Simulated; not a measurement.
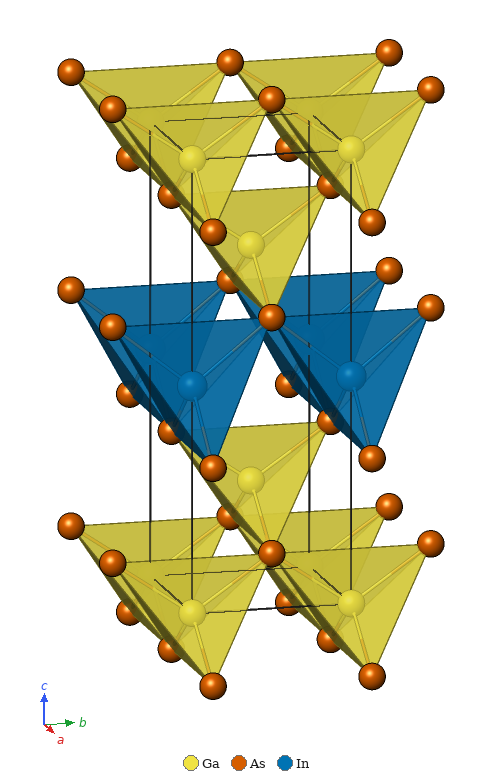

The image is a polyhedral drawing of a crystal, viewed slightly off an axis. The parallelepiped is the conventional unit cell. A few atoms beyond the faces are included.

InGa$_{3}$As$_{4}$, space group P-4m2 (No. 115), a = 4.080 Å, b = 4.080 Å, c = 11.588 Å, α = 90.00°, β = 90.00°, γ = 90.00°. Its origin is a structure type filled with these elements by a generator (whether the compound takes this form wasn't checked). Earlier steps of the study, as a rule a relaxation of our own, may have changed the cell and positions, so they can lie some per cent off the listed ones. The program was used for an electronic-structure calculation on it.

This one geometry was computed with an electronic-structure code (DFT, plane waves, PAW) at three levels of theory: r2SCAN, HSE06 and PBE. It was relaxed beforehand with r2SCAN.

Which level gives the highest pressure at this volume, and what does that say about its equilibrium volume?

Answer. Highest: PBE (2.5 GPa), which points to the largest equilibrium volume. Lowest, with the smallest volume: r2SCAN (0.0 GPa) and HSE06 (0.5 GPa). Levels within 0.5 GPa of each other can't be told apart.

How does the band gap change with the level of theory?

Answer. PBE: a gap of 0.12 eV, direct; r2SCAN: a gap of 0.58 eV, direct; HSE06: a gap of 0.97 eV, direct.

Collect the results in a table.

Answer.
| level | cutoff (eV) | k-mesh of the run's cell | gap (eV) | pressure (GPa) |
| --- | --- | --- | --- | --- |
| r2SCAN | 500 | 6×6×2 | 0.58 | 0.0 |
| HSE06 | 420 | 4×4×2 | 0.97 | 0.5 |
| PBE | 420 | 6×6×2 | 0.12 | 2.5 |

Gaps are taken on the k-mesh or band path of each run.

Wall time of the runs with 8 atoms in the input: r2SCAN single point, 6.7 s; PBE band structure, 9 s; HSE06 single point, 90 s. They ran on 4 threads of Intel Xeon 6975P-C (Granite Rapids). Launch command: `dft run input.yaml --threads 4 --pin off --max-ram 6451MiB --backend cpu --events-out ev --progress --plain --runs-dir out`. Each time covers all that its run computed. The hosts were shared, so the times are rough. The program was a development build.
